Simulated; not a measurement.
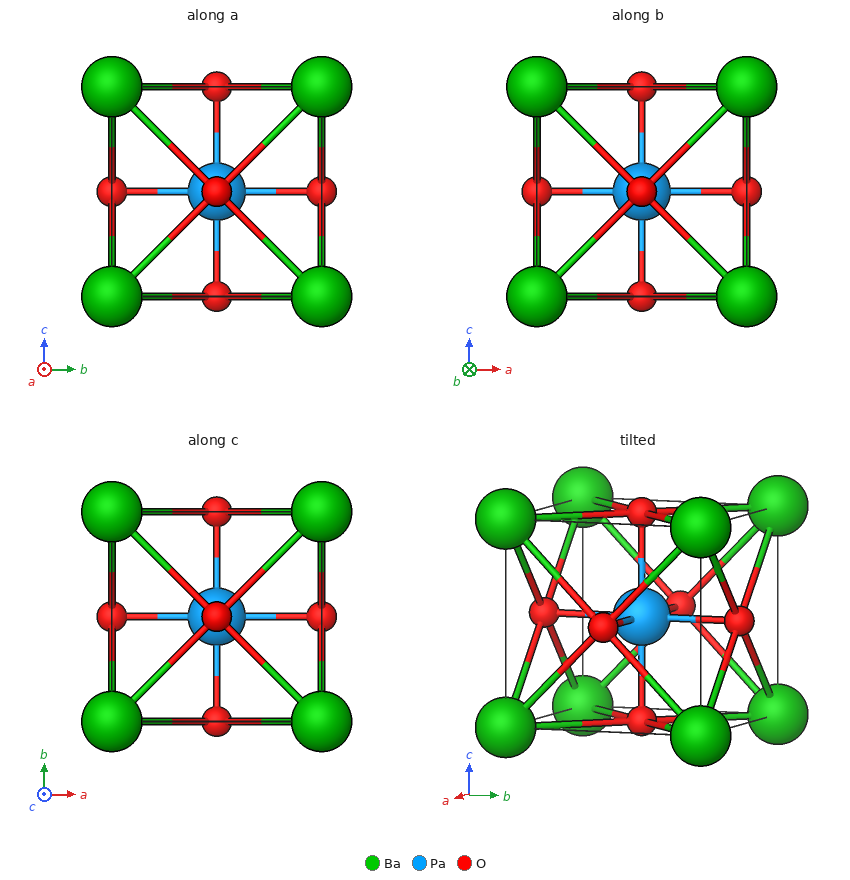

The crystal in a ball-and-stick representation, seen along the a axis, along the b axis, along the c axis and slightly off an axis. The conventional unit cell is drawn as a box.

Lattice parameters: a = 4.5015 Å, b = 4.5015 Å, c = 4.5015 Å, α = 90.000°, β = 90.000°, γ = 90.000°.

**Write down what is shown as a CIF with its space group and independent sites.**

```cif
data_structure
_symmetry_space_group_name_H-M 'P m -3 m'
_symmetry_Int_Tables_number 221
_cell_length_a 4.5015
_cell_length_b 4.5015
_cell_length_c 4.5015
_cell_angle_alpha 90.000
_cell_angle_beta 90.000
_cell_angle_gamma 90.000
_cell_volume 91.22
loop_
_atom_site_label
_atom_site_type_symbol
_atom_site_symmetry_multiplicity
_atom_site_Wyckoff_symbol
_atom_site_fract_x
_atom_site_fract_y
_atom_site_fract_z
_atom_site_occupancy
Ba1 Ba 1 a 0.0000 0.0000 0.0000 1
Pa1 Pa 1 b 0.5000 0.5000 0.5000 1
O1 O 3 c 0.0000 0.5000 0.5000 1
```

The structure was taken from a structure type filled with these elements by a generator (whether the compound takes this form wasn't checked). Earlier steps of the study may have refined or changed the cell and positions. A calculation with the program used it as input.

The PBE single point with spin-orbit coupling behind this (5 atoms in its input) took 76 s of wall time on 4 threads (processor not recorded). The program was a development build.
